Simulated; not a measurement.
# Dielectric response of NaCl (110) films, part 2 of 6

Aim: the electronic and static ε of rocksalt NaCl (110) from films of several thicknesses in a field.

Plane-wave DFT, PBE, built-in PAW (the session's first sound run).

So far. Step 2 (Relaxation, 10 atoms, units 5): The gap is 4.25 eV, with the valence edge 6.22 eV and the conduction edge 1.97 eV under the upper vacuum level.

### Step 3. The relaxed film, single point, 10 atoms, units 5

The film was relaxed beforehand; a single point on the relaxed positions gives its levels and potential.

The input, input.yaml:

```yaml
crystal:
  lattice:
    - [3.98808225, 0.0, 0.0]
    - [0.0, 5.64, 0.0]
    - [0.0, 0.0, 25.9761644918]
  atoms:
    - { symbol: Na, position: [0.5, 0.5, 0.3510866118] }
    - { symbol: Cl, position: [0.5, 0.0, 0.343874938] }
    - { symbol: Na, position: [0.0, 0.0, 0.4186986311] }
    - { symbol: Cl, position: [0.0, 0.5, 0.422067098] }
    - { symbol: Na, position: [0.5, 0.5, 0.4999999999] }
    - { symbol: Cl, position: [0.5, 0.0, 0.4999999998] }
    - { symbol: Na, position: [0.0, 0.0, 0.5813013688] }
    - { symbol: Cl, position: [0.0, 0.5, 0.5779329017] }
    - { symbol: Na, position: [0.5, 0.5, 0.6489133882] }
    - { symbol: Cl, position: [0.5, 0.0, 0.6561250627] }
kpoints:
  mp_grid: { grid: [8, 6, 1] }
hamiltonian:
  xc: pbe
scf:
  occupations: { method: fixed }
  convergence: { dr2_threshold: 1.0e-09 }
efield:
  axis: 3
  dipole_correction: true
  ramp_position: 0.97
  ramp_width: 0.06
output:
  eigenvalues: true
  write_potential: true
  write_density: true
  volumetric_format: npy
```

Started as:

```bash
$ dft run input.yaml --threads 8 --pin off --max-ram 12288MiB --backend cpu --events-out ev --progress --plain --runs-dir out
```

Numbers of over 12 decimals in the logs are rounded to 6 here.

Log:

```text
[...]
Crystal: 10 atoms, lattice volume = 584.276 Å³
Basis set: ecut = 420 eV, 11485 PW (Γ)
Bands: 50, of which v1, the nominal top of the filled ones, is band 40 counted from 1 (39 counted from 0)
Symmetry: 4 space group operations
k-points: 20 of 48
[...]
SCF iter   1: F=—  HF=-12846.860868 eV  |F-HF|=—  |Δ(HF+E_count)|=         —  Δρ=3.09e-4  dr2=2.78e-3  ethr=1.77e-3  p=-0.000 e·Å  D=-1.39e-9 V/Å  ΔV_dip=0.00 eV  dr2_dipole=8.61e-9  V_vac-E_F(+/−)=6.21/6.21 eV  ⟨swp⟩=5.7  Hψ=3502  notcnv=0  defer=145
[...]
SCF iter   7: F=-12846.862556 eV  HF=-12846.862556 eV  |F-HF|=1.31e-9  |Δ(HF+E_count)|=   1.46e-8  Δρ=3.15e-7  dr2=4.92e-10  ethr=1.25e-12  p=0.000 e·Å  D=9.26e-8 V/Å  ΔV_dip=-0.00 eV  dr2_dipole=2.57e-13  V_vac-E_F(+/−)=6.22/6.22 eV  ⟨swp⟩=20.1  Hψ=5268  notcnv=0
[...]
SCF 1 converged in 7 iterations: F = -12846.862556 eV  dr2 = 4.92e-10
[...]
SCF converged after 7 iterations
Free energy (F): -12846.862556 eV
[...]
Internal energy: -12846.862556 eV  (E = F + TS)
E sigma→0 (E₀):  -12846.862556 eV
Fermi energy:    -3.189787 eV
Dipole field:    D = -0.000000 V/Å  (p = -0.000001 e·Å, saw-weighted, corrected)
Work function:   Φ+ = 6.2191 eV   Φ− = 6.2191 eV
[...]
--- Band table (eV; the first three rows and the last of 20) ---
  k-point 0: bands = [... 36 lower, -3.6853, -3.5947, -3.1899, -3.1898, 1.0588, 1.3808, 2.5167, 3.1191, ... 6 higher]
  k-point 1: bands = [... 36 lower, -3.7016, -3.5978, -3.1965, -3.1961, 1.3107, 1.5589, 2.6180, 3.2298, ... 6 higher]
  k-point 2: bands = [... 36 lower, -3.6884, -3.6105, -3.2089, -3.2089, 1.8908, 2.0140, 2.9460, 3.4725, ... 6 higher]
  k-point 19: bands = [... 36 lower, -3.8952, -3.8934, -3.6852, -3.5245, 3.1609, 3.4956, 3.9113, 4.3998, ... 6 higher]
```

It took 7.5 s on 8 threads of Arm Neoverse V2, shared host; peak memory 1.6 GiB; 58 s of CPU time.

Reading the cycles: dr2 is the Hartree energy of the density residual (eV), the measure of convergence; HF is the Harris–Foulkes estimate of the energy, which meets the free energy F at convergence.

This step gave:

```yaml
dipole_along_the_normal: -9.89e-7 e·Å
electron_affinity_upper_face: 1.971 eV
```

Running mean over 1.994 Å of the planar mean; the ramp of the sawtooth is left out. Table of electron's electrostatic potential energy less the highest filled level by z:

```
z (Å)  electron's electrostatic potential energy less the highest filled level (eV)
    4                                                                          6.22
    5                                                                          6.22
    6                                                                          6.21
    7                                                                          6.01
    8                                                                          3.36
    9                                                                         0.567
   10                                                                        0.0326
   11                                                                         0.412
   12                                                                         0.780
   13                                                                         0.549
   14                                                                         0.783
   15                                                                         0.406
   16                                                                        0.0316
   17                                                                         0.583
   18                                                                          3.47
   19                                                                          6.02
   20                                                                          6.21
   21                                                                          6.22
   22                                                                          6.22
```

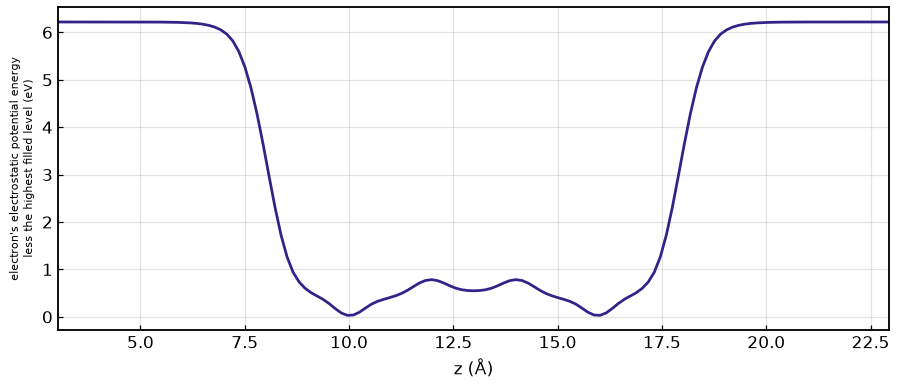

Electron's electrostatic potential energy less the highest filled level against z.

The gap is 4.25 eV, with the valence edge 6.22 eV and the conduction edge 1.97 eV under the upper vacuum level.

### Step 4. Single point, 10 atoms, units 5, field 0.05 V/Å

A sawtooth potential applies the field, turning back in the middle of the vacuum. With the dipole correction the typed value is the field outside the slab. The induced dipole is small, so the SCF threshold is tight.

input.yaml, as its differences from that of step 3:

```diff
@@ -22,3 +22,3 @@
   occupations: { method: fixed }
-  convergence: { dr2_threshold: 1.0e-09 }
+  convergence: { dr2_threshold: 1.0e-10 }
 efield:
@@ -28,4 +28,4 @@
   ramp_width: 0.06
+  amplitude: 0.05
 output:
-  eigenvalues: true
   write_potential: true
```

Log:

```text
[...]
Crystal: 10 atoms, lattice volume = 584.276 Å³
Basis set: ecut = 420 eV, 11485 PW (Γ)
Bands: 50, of which v1, the nominal top of the filled ones, is band 40 counted from 1 (39 counted from 0)
Symmetry: 4 space group operations
k-points: 20 of 48
[...]
SCF iter   1: F=—  HF=-12848.590573 eV  |F-HF|=—  |Δ(HF+E_count)|=         —  Δρ=1.86e-2  dr2=5.10e0  ethr=3.10e-3  p=0.064 e·Å  D=1.99e-2 V/Å  ΔV_dip=-0.52 eV  dr2_dipole=5.06e-4  V_vac-E_F(+/−)=9.75/9.08 eV  ⟨swp⟩=5.3  Hψ=3773  notcnv=0  defer=129
[...]
SCF iter  10: F=-12846.863565 eV  HF=-12846.863565 eV  |F-HF|=2.04e-10  |Δ(HF+E_count)|=   6.10e-9  Δρ=1.33e-7  dr2=6.07e-11  ethr=1.00e-12  p=0.040 e·Å  D=1.25e-2 V/Å  ΔV_dip=-0.32 eV  dr2_dipole=2.40e-14  V_vac-E_F(+/−)=6.55/5.69 eV  ⟨swp⟩=19.1  Hψ=5495  notcnv=0
SCF 1 converged in 10 iterations: F = -12846.863565 eV  dr2 = 6.07e-11
[...]
SCF converged after 10 iterations
[...]
Free energy (F): -12846.863565 eV
[...]
Internal energy: -12846.863565 eV  (E = F + TS)
E sigma→0 (E₀):  -12846.863565 eV
Fermi energy:    -3.109338 eV
Dipole field:    D = 0.012496 V/Å  (p = 0.040348 e·Å, saw-weighted, corrected)
Work function:   not extracted (applied field tilts the vacuum); planar V_es + V_field profile in the machine report
[...]
--- Band table (eV; the first three rows and the last of 20) ---
  k-point 0: bands = [... 36 lower, -3.6852, -3.5767, -3.2705, -3.1093, 1.0315, 1.4028, 2.4983, 2.9717, ... 6 higher]
  k-point 1: bands = [... 36 lower, -3.7015, -3.5723, -3.2772, -3.1156, 1.2742, 1.5901, 2.6044, 3.0809, ... 6 higher]
  k-point 2: bands = [... 36 lower, -3.7266, -3.5677, -3.2902, -3.1278, 1.8226, 2.0776, 2.9393, 3.3891, ... 6 higher]
  k-point 19: bands = [... 36 lower, -3.8511, -3.8457, -3.7138, -3.4946, 3.1409, 3.5131, 3.9085, 4.2917, ... 6 higher]
```

Run time: 8.7 s. Hardware: 8 threads; peak memory 1.6 GiB; 67 s of CPU time.

Numbers from this step:

- gap on the k-mesh: 4.141 eV
- dipole along the normal: 0.04035 e·Å

The dipole is 0.0403 e·Å, and the gap on the mesh 4.141 eV.

### Step 5. Single point, 10 atoms, units 5, field -0.05 V/Å

input.yaml, as its differences from that of step 4:

```diff
@@ -28,3 +28,3 @@
   ramp_width: 0.06
-  amplitude: 0.05
+  amplitude: -0.05
 output:
```

Log:

```text
[...]
Crystal: 10 atoms, lattice volume = 584.276 Å³
Basis set: ecut = 420 eV, 11485 PW (Γ)
Bands: 50, of which v1, the nominal top of the filled ones, is band 40 counted from 1 (39 counted from 0)
Symmetry: 4 space group operations
k-points: 20 of 48
[...]
k-point 0: bands = [... 36 lower, -3.6852, -3.5767, -3.2705, -3.1093, 1.0315, 1.4028, 2.4983, 2.9717, ... 6 higher]
  k-point 1: bands = [... 36 lower, -3.7015, -3.5723, -3.2772, -3.1156, 1.2742, 1.5901, 2.6044, 3.0809, ... 6 higher]
  k-point 2: bands = [... 36 lower, -3.7266, -3.5677, -3.2902, -3.1278, 1.8226, 2.0776, 2.9393, 3.3891, ... 6 higher]
  k-point 19: bands = [... 36 lower, -3.8511, -3.8457, -3.7138, -3.4946, 3.1409, 3.5131, 3.9085, 4.2917, ... 6 higher]
[key lines of the parts left out:]
SCF converged after 10 iterations
Free energy (F): -12846.863565 eV
Fermi energy:    -3.109337 eV
Dipole field:    D = -0.012496 V/Å  (p = -0.040348 e·Å, saw-weighted, corrected)
```

Run time: 8.5 s. Hardware: 8 threads; peak memory 1.6 GiB; 66 s of CPU time.

The dipole is -0.0403 e·Å, and the gap on the mesh 4.141 eV.

### Step 6. Response with the atoms held, 10 atoms, units 5

This step: plane-wave DFT, PBE, built-in PAW; response to a field along the normal, atoms held.

The two fields give this film's response with the atoms held: the electronic part.

Numbers from this step:

| Property | Result |
| --- | --- |
| equivalent conductor thickness p/(ε₀AE) | 6.492 Å |
| distance between the outer atoms | 8.111 Å |
| thickness | 9.970 Å |
| inner field over outer field | 0.4020 |
| local ε in the middle | 2.488 |

Local field over the applied field, running mean. From the potentials at -0.05 and 0.05 V/Å; running mean over 1.994 Å, taken twice. Table of local field over applied field by z:

```
z (Å)  local field over applied field
    6                           0.969
    8                           0.625
   10                           0.376
   12                           0.404
   14                           0.404
   16                           0.376
   18                           0.631
   20                           0.970
```

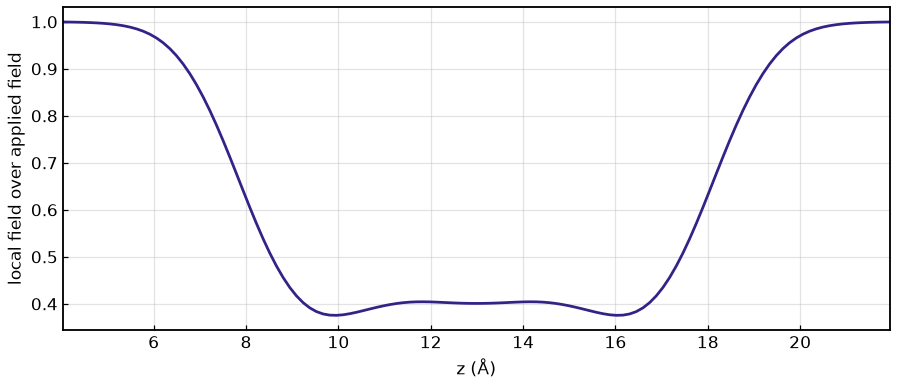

Local field over applied field against z.

The induced electron density oscillates, so the rows of the table below give means over windows of 2.02 Å about each position, cut where the curve ends. Its maxima inside the range that stand out by 2 % of the span (Å: e/Å³ per V/Å): 8.1: 0.00253, 10.4: 5.4e-5, 12.3: 5.4e-4, 14.4: 3.3e-4, 16.3: 7.2e-4. Its minima: 9.7: -7.2e-4, 11.5: -3.3e-4, 13.7: -5.4e-4, 15.6: -5.4e-5, 17.9: -0.00253.

Electrons, planar mean, per unit field. Table of induced electron density by z; means over each step:

```
z (Å)  induced electron density (e/Å³ per V/Å)
 5.05                                   2.9e-5
 7.07                                  0.00112
 9.09                                   5.2e-4
11.11                                  -9.7e-5
13.13                                  -2.2e-5
15.15                                   1.8e-4
17.17                                  -9.3e-4
19.19                                  -7.9e-4
21.21                                  -1.8e-5
```

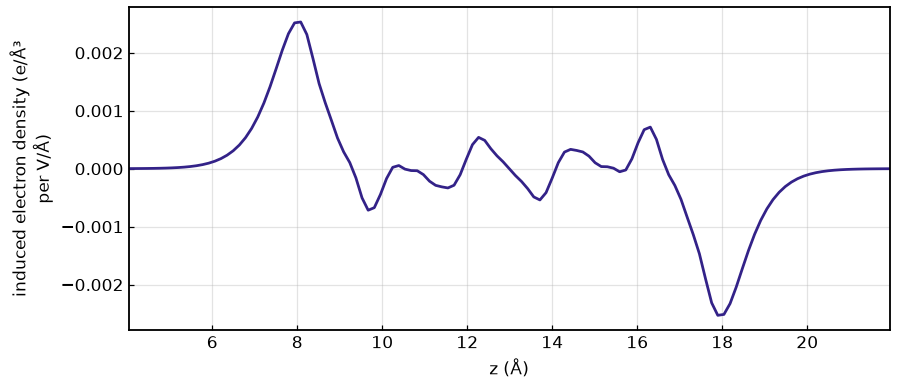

Induced electron density against z.

By hand: between -0.05 and 0.05 V/Å the dipole changes by 0.08070 e·Å, a slope of 0.8070 e·Å²/V. A perfect conductor of thickness t has p = ε₀AEt, so t = 180.95 × 0.8070 / 22.493 = 6.49 Å (e/ε₀ = 180.95 V·Å, A in Å²).

The induced dipole is that of a conductor 6.49 Å thick.

### Step 7. Relaxing in the field, 10 atoms, field 0.05 V/Å

This step: plane-wave DFT, PBE, built-in PAW.

Now the atoms may follow the field. A weak field makes forces of meV/Å to tens of meV/Å, so the force tolerance is set well below the usual one.

input.yaml, as its differences from that of step 5:

```diff
@@ -28,3 +28,6 @@
   ramp_width: 0.06
-  amplitude: -0.05
+  amplitude: 0.05
+relax:
+  f_tol: 0.0006
+  max_steps: 70
 output:
```

Log:

```text
[...]
Crystal: 10 atoms, lattice volume = 584.276 Å³
Basis set: ecut = 420 eV, 11485 PW (Γ), exchange–correlation on 54×80×360 points (8 copies of the dense FFT grid, shifted against one another)
Bands: 50, of which v1, the nominal top of the filled ones, is band 40 counted from 1 (39 counted from 0)
Symmetry: 4 space group operations
k-points: 20 of 48
[...]
SCF iter   1: F=—  HF=-12848.589995 eV  |F-HF|=—  |Δ(HF+E_count)|=         —  Δρ=1.86e-2  dr2=5.10e0  ethr=3.10e-3  p=0.064 e·Å  D=1.99e-2 V/Å  ΔV_dip=-0.52 eV  dr2_dipole=5.06e-4  V_vac-E_F(+/−)=9.75/9.08 eV  ⟨swp⟩=5.3  Hψ=3773  notcnv=0  defer=129
[...]
SCF iter  10: F=-12846.862828 eV  HF=-12846.862828 eV  |F-HF|=5.44e-10  |Δ(HF+E_count)|=   7.52e-9  Δρ=1.32e-7  dr2=5.99e-11  ethr=1.00e-12  p=0.040 e·Å  D=1.25e-2 V/Å  ΔV_dip=-0.32 eV  dr2_dipole=2.42e-14  V_vac-E_F(+/−)=6.55/5.69 eV  ⟨swp⟩=5.0  Hψ=5228  notcnv=0
SCF 1 converged in 10 iterations: F = -12846.862828 eV  dr2 = 5.99e-11
[...]
relax step   1: F+E_penalty+E_count = -12846.86282781 eV  Δ(F+E_penalty+E_count) = +0.000e0 eV  max|allowed force component| = 2.321e-2 eV/Å  Δτ_max = 0.0000 Å  (10 SCF iters, accepted)
[...]
SCF iter   8: F=-12846.863287 eV  HF=-12846.863287 eV  |F-HF|=1.47e-10  |Δ(HF+E_count)|=  6.93e-10  Δρ=2.95e-8  dr2=3.42e-12  ethr=1.00e-12  p=0.061 e·Å  D=1.90e-2 V/Å  ΔV_dip=-0.49 eV  dr2_dipole=2.58e-13  V_vac-E_F(+/−)=6.52/5.83 eV  ⟨swp⟩=6.0  Hψ=4259  notcnv=0
SCF 2 converged in 8 iterations: F = -12846.863287 eV  dr2 = 3.42e-12
[...]
relax step   2: F+E_penalty+E_count = -12846.86328733 eV  Δ(F+E_penalty+E_count) = -4.595e-4 eV  max|allowed force component| = 3.699e-3 eV/Å  Δτ_max = 0.0099 Å  (8 SCF iters, accepted)
SCF iter   1: F=—  HF=-12846.863278 eV  |F-HF|=—  |Δ(HF+E_count)|=         —  Δρ=3.98e-5  dr2=2.69e-5  ethr=6.72e-7  p=0.061 e·Å  D=1.90e-2 V/Å  ΔV_dip=-0.49 eV  dr2_dipole=8.30e-7  V_vac-E_F(+/−)=6.52/5.83 eV  ⟨swp⟩=2.8  Hψ=1692  notcnv=0  defer=160
[...]
SCF iter   6: F=-12846.863314 eV  HF=-12846.863314 eV  |F-HF|=5.04e-10  |Δ(HF+E_count)|=   5.21e-9  Δρ=7.66e-8  dr2=1.97e-11  ethr=1.00e-12  p=0.060 e·Å  D=1.85e-2 V/Å  ΔV_dip=-0.48 eV  dr2_dipole=2.44e-13  V_vac-E_F(+/−)=6.53/5.82 eV  ⟨swp⟩=5.0  Hψ=4800  notcnv=0
SCF 3 converged in 6 iterations: F = -12846.863314 eV  dr2 = 1.97e-11
relax step   3: F+E_penalty+E_count = -12846.86331428 eV  Δ(F+E_penalty+E_count) = -2.696e-5 eV  max|allowed force component| = 9.107e-4 eV/Å  Δτ_max = 0.0025 Å  (6 SCF iters, accepted)
SCF iter   1: F=—  HF=-12846.863315 eV  |F-HF|=—  |Δ(HF+E_count)|=         —  Δρ=2.96e-6  dr2=1.49e-7  ethr=4.06e-9  p=0.060 e·Å  D=1.85e-2 V/Å  ΔV_dip=-0.48 eV  dr2_dipole=1.01e-8  V_vac-E_F(+/−)=6.53/5.82 eV  ⟨swp⟩=2.0  Hψ=1684  notcnv=0  defer=146
[...]
SCF iter   5: F=-12846.863315 eV  HF=-12846.863315 eV  |F-HF|=2.09e-10  |Δ(HF+E_count)|=  4.53e-10  Δρ=6.40e-8  dr2=1.34e-11  ethr=1.00e-12  p=0.060 e·Å  D=1.85e-2 V/Å  ΔV_dip=-0.48 eV  dr2_dipole=3.22e-13  V_vac-E_F(+/−)=6.53/5.82 eV  ⟨swp⟩=5.6  Hψ=3961  notcnv=0
SCF 4 converged in 5 iterations: F = -12846.863315 eV  dr2 = 1.34e-11
relax step   4: F+E_penalty+E_count = -12846.86331481 eV  Δ(F+E_penalty+E_count) = -5.235e-7 eV  max|allowed force component| = 3.264e-4 eV/Å  Δτ_max = 0.0004 Å  (5 SCF iters, accepted)
NSCF: frozen V_eff on 20 k-points
[...]
SCF converged after 5 iterations
[...]
Free energy (F): -12846.863315 eV
[...]
Internal energy: -12846.863315 eV  (E = F + TS)
E sigma→0 (E₀):  -12846.863315 eV
Fermi energy:    -3.163967 eV
Dipole field:    D = 0.018518 V/Å  (p = 0.059793 e·Å, saw-weighted, corrected)
Work function:   not extracted (applied field tilts the vacuum); planar V_es + V_field profile in the machine report
[...]
--- Forces (eV/Å), atoms counted from 1 ---
  atom   1  Na     0.00000000     0.00000000    -0.00011262
  atom   2  Cl     0.00000000     0.00000000    -0.00017220
  atom   3  Na     0.00000000     0.00000000     0.00032614
  atom   4  Cl     0.00000000     0.00000000     0.00019410
  atom   5  Na     0.00000000     0.00000000    -0.00018804
  atom   6  Cl     0.00000000     0.00000000    -0.00027559
  atom   7  Na     0.00000000     0.00000000     0.00027933
  atom   8  Cl     0.00000000     0.00000000     0.00015958
  atom   9  Na     0.00000000     0.00000000    -0.00008074
  atom  10  Cl     0.00000000     0.00000000    -0.00013260
  max |Σ_I F_I| component: 2.65e-6 eV/Å
--- Band table (eV; the first three rows and the last of 20) ---
  k-point 0: bands = [... 36 lower, -3.6854, -3.5925, -3.2161, -3.1640, 1.0531, 1.3849, 2.5084, 3.0306, ... 6 higher]
  k-point 1: bands = [... 36 lower, -3.7018, -3.5944, -3.2225, -3.1705, 1.3029, 1.5651, 2.6119, 3.1419, ... 6 higher]
  k-point 2: bands = [... 36 lower, -3.6960, -3.6027, -3.2349, -3.1833, 1.8738, 2.0300, 2.9434, 3.4398, ... 6 higher]
  k-point 19: bands = [... 36 lower, -3.8863, -3.8836, -3.6897, -3.5203, 3.1581, 3.4992, 3.9103, 4.3617, ... 6 higher]
--- Relaxed structure (4 steps of the walk, 4 accepted, 0 SCFs on fresh bases) ---
  F+E_penalty+E_count = -12846.86331481 eV   max|allowed force component| = 3.264e-4 eV/Å
  atoms:
    - { symbol: Na, position: [0.5, 0.5, 0.351362] }
    - { symbol: Cl, position: [0.5, 0.0, 0.343576] }
    - { symbol: Na, position: [0.0, 0.0, 0.418698] }
    - { symbol: Cl, position: [0.0, 0.5, 0.422080] }
    - { symbol: Na, position: [0.5, 0.5, 0.500258] }
    - { symbol: Cl, position: [0.5, 0.0, 0.499738] }
    - { symbol: Na, position: [0.0, 0.0, 0.581305] }
    - { symbol: Cl, position: [0.0, 0.5, 0.577950] }
    - { symbol: Na, position: [0.5, 0.5, 0.649198] }
    - { symbol: Cl, position: [0.5, 0.0, 0.655835] }
```

Wall time 19 s (8 threads); peak memory 1.5 GiB.

Relaxation path:

```
step  energy less that of the first step (eV)  largest force component (eV/Å)
   1                                   0.0000                          0.0232
   2                                  -0.0005                          0.0037
   3                                  -0.0005                          0.0009
   4                                  -0.0005                          0.0003
```

Forces are held to the 4 operations that the run works with; a distortion that breaks them can't arise in this run.

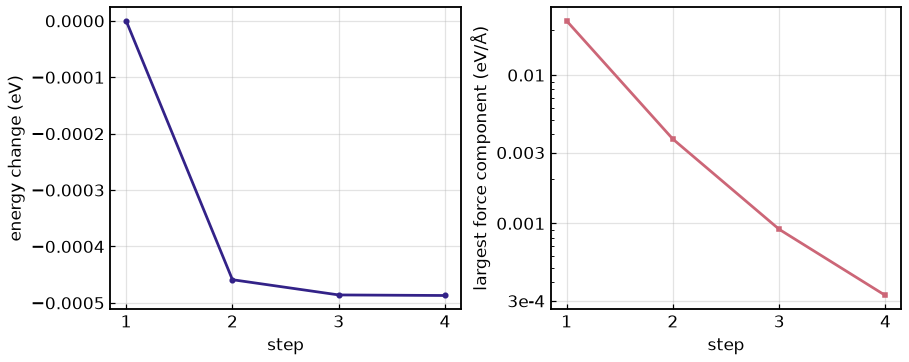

Energy and largest force along the relaxation.

The relaxed structure:

```xyz
10
Lattice="3.9881 0.0000 0.0000 0.0000 5.6400 0.0000 0.0000 0.0000 25.9762" Properties=species:S:1:pos:R:3
Na    1.9940    2.8200    9.1270
Cl    1.9940    0.0000    8.9248
Na    0.0000    0.0000   10.8762
Cl    0.0000    2.8200   10.9640
Na    1.9940    2.8200   12.9948
Cl    1.9940    0.0000   12.9813
Na    0.0000    0.0000   15.1001
Cl    0.0000    2.8200   15.0129
Na    1.9940    2.8200   16.8637
Cl    1.9940    0.0000   17.0361
```

This step gave:

| Quantity | Value |
| --- | --- |
| gap on the k-mesh | 4.217 eV |
| dipole along the normal | 0.05979 e·Å |

The relaxation took 4 steps and lowered the energy by 4.9e-4 eV; the largest force on the free atoms ends at 3.3e-4 eV/Å.

The dipole is 0.0598 e·Å, and the gap on the mesh 4.217 eV.

[end of part 2 of 6]

[Logs are printed without paths, hosts, clocks, repeated set-up lines and the standing remarks that a program may print on its own settings, such as how far it seeks lower states.]

[Hosts, paths, dates, database ids (printed as entryN), source tags and the programs' standing remarks are cut or masked in the printed files.]

[Maps of the electrostatic potential energy from the program leave out the sawtooth potential of an applied field or a dipole correction, so their vacuum need not be flat; planar profiles and work functions include it.]
